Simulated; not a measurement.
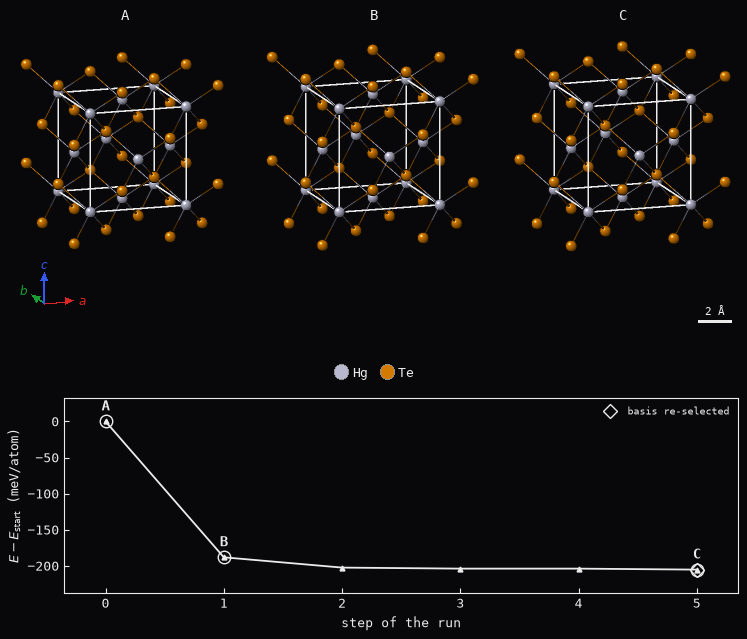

Frames of a relaxation of solid HgTe (built on the zincblende type), marked on the history of the run. The picture is a ball-and-stick view of the conventional cell (4 times the calculation's cell), seen slightly off an axis. Lengths and directions refer to the drawn axes.

Level of theory: DFT, PBE, plane waves, PAW. Set-up: plane-wave cutoff 420 eV; k-point mesh 6 × 6 × 6; occupations fermi dirac; smearing width 0.02 eV; no spin polarisation; cell and atoms relaxed; force threshold 0.005 eV/Å.

> Describe the path.

No atom moves by more than 0.005 Å relative to the cell. Cell: a = b = c 6.215 → 6.652 Å (+7.0 %). Volume +22.6 %. Near-neighbour distances that change, for instance: Hg–Te 2.691 → 2.880 Å. The space group stays F-43m (No. 216). After 4 accepted moves (5 points after the start) the energy has fallen by 205 meV per atom. All forces vanish by symmetry, so only the cell relaxes. The pressure goes from 11.86 to 0.03 GPa. At 1 point the geometry stayed and the basis and grid were re-selected for the new cell (energy shift of 1.4 meV per atom at most each time). Cost: 6.5 s on 4 threads of Intel(R) Xeon(R) Platinum 8259CL CPU @ 2.50GHz (Skylake/Cascade Lake), on a shared host, peak memory 0.45 GiB. Energy changes below include the shifts from bases selected anew. From step 0 to 1: volume +15.3 %, energy −188 meV per atom. From step 1 to 5: volume +6.3 %, energy −17.1 meV per atom.

| step | E − E(0), meV/atom | pressure, GPa | volume, Å³/atom | note |
| --- | --- | --- | --- | --- |
| 0 | 0.00 | 11.86 | 30.002 |  |
| 1 | -188.07 | 2.50 | 34.607 |  |
| 2 | -202.33 | 0.72 | 36.087 |  |
| 3 | -203.76 | 0.07 | 36.722 |  |
| 4 | -203.76 | 0.00 | 36.793 |  |
| 5 | -205.14 | 0.03 | 36.793 | same geometry, new basis |
